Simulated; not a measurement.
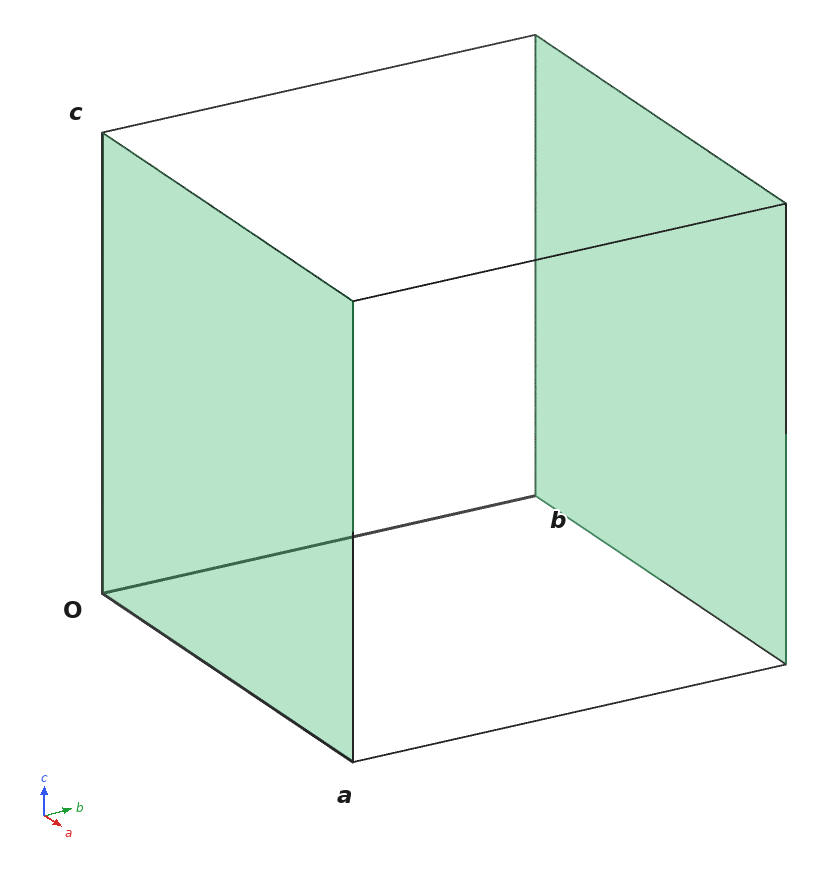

Crystal: MgO, the input geometry of an electronic-structure calculation (not necessarily at equilibrium); the starting structure was generated, so it need not be a known form of this composition. Every member of one family of equally spaced planes, hx + ky + lz = a whole number, that cuts the unit cell is shaded (one member passes through the origin O). All values are computed from the atomic coordinates in the standard setting (tolerance 0.002 Å).

a = 4.564 Å, b = 4.564 Å, c = 4.564 Å, α = 90.00°, β = 90.00°, γ = 90.00°.

**Index the planes.**

(0 1 0); the opposite sign names the same planes. The member next to the origin meets the axes a never, b at 1, c never.

**What is the spacing?**

d = 4.564 Å.

Time and hardware: the calculation behind this (2 atoms in its input) took 7.9 s (wall time) on 2 threads (processor not recorded). The program was a development build.
